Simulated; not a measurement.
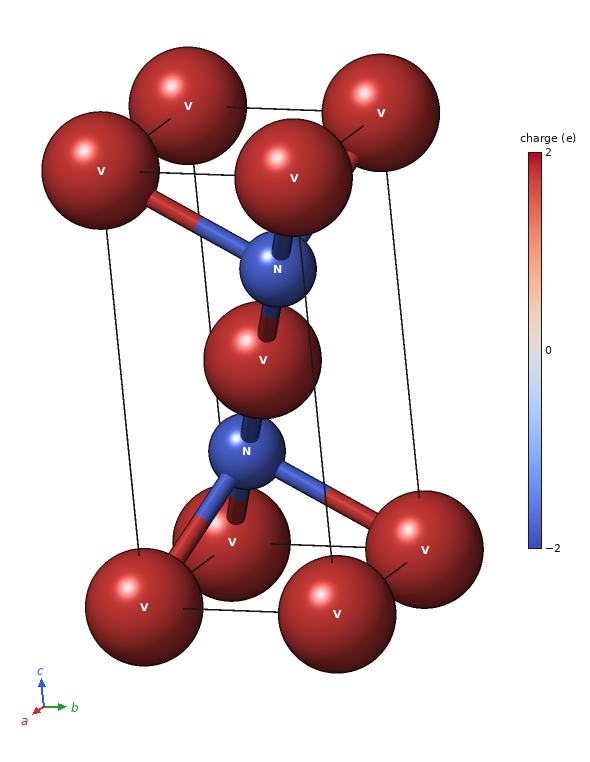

An orthographic ball-and-stick view of the structure, slightly off an axis. The wireframe shows the cell (the run's own, in a reduced setting). The atoms of this VN cell are coloured by their Bader charge.

Level of theory and settings: DFT, PAW plane waves, PBE+U, plane waves up to 420 eV, k-points about 0.35 Å⁻¹ apart, Gaussian smearing of 0.035 eV, U_eff = 6.25 eV on V d, collinear spins. The state is antiferromagnetic.

Give the charges by element.

Most positive: V; most negative: N. Charges: about V +1.8 e; N -1.8 e. The transfer is large, as in an ionic solid.

What is drawn is a generated cell, made by putting these elements into a known structure type (the compound may or may not exist in this form); it hasn't been relaxed. The program was used for an electronic-structure calculation on it.

At this level of theory the cell isn't at rest (compressed, at 7 GPa), so its distances can differ from those at equilibrium, the more so the softer the solid, and its magnetic state may change on relaxation.

Time and hardware: the run behind this (4 atoms in its input) took 24 s of wall time on one thread (processor not recorded). The program was a development build.
